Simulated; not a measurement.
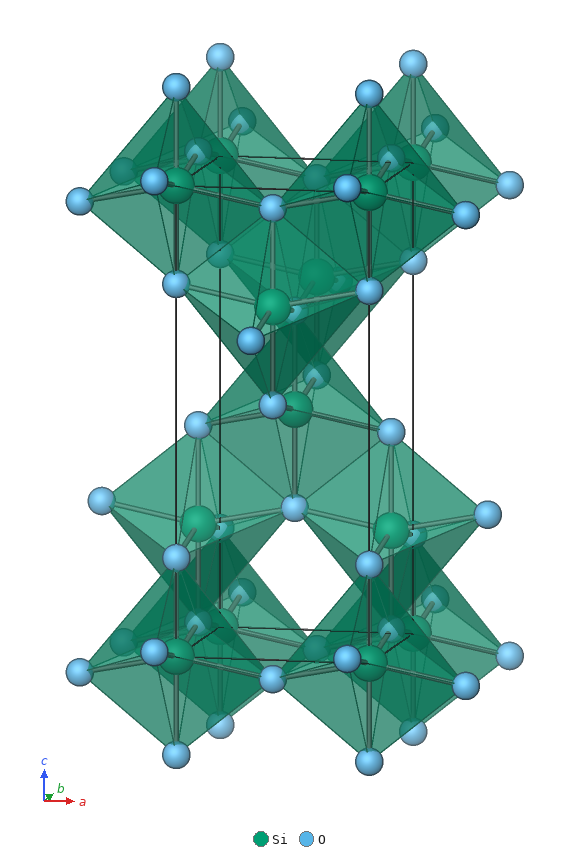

The figure gives a polyhedral picture of the atoms, viewed from a general direction. Lines trace the edges of the conventional unit cell. Some atoms of the next cells are drawn as well.

SiO$_{2}$, space group I4_1/amd (No. 141), a = 3.49 Å, b = 3.49 Å, c = 8.41 Å, α = 90.00°, β = 90.00°, γ = 90.00°.

Run with an electronic-structure code, DFT, HSE06, plane waves, PAW and these settings: a 420 eV plane-wave basis, k-points about 0.42 Å⁻¹ apart, no spin polarisation.

Q: Predict the gap.

A: An insulator at this level, with a gap of 8.38 eV, indirect; the smallest direct gap is 9.18 eV.

Q: What is the computed pressure?

A: The computed pressure is -1.4 GPa (stretched: it would shrink).

The structure was taken from a structure type filled with these elements by a generator (whether the compound takes this form wasn't checked). Earlier steps of the study may have refined or changed the cell and positions. It went into a calculation with the program.

Timing: the HSE06 single point behind this (6 atoms in its input) took 78 s of wall time on one NVIDIA H100 GPU, with 2 threads of AMD EPYC 7R13 (Zen 3). The host was shared with other jobs. The program was a development build.
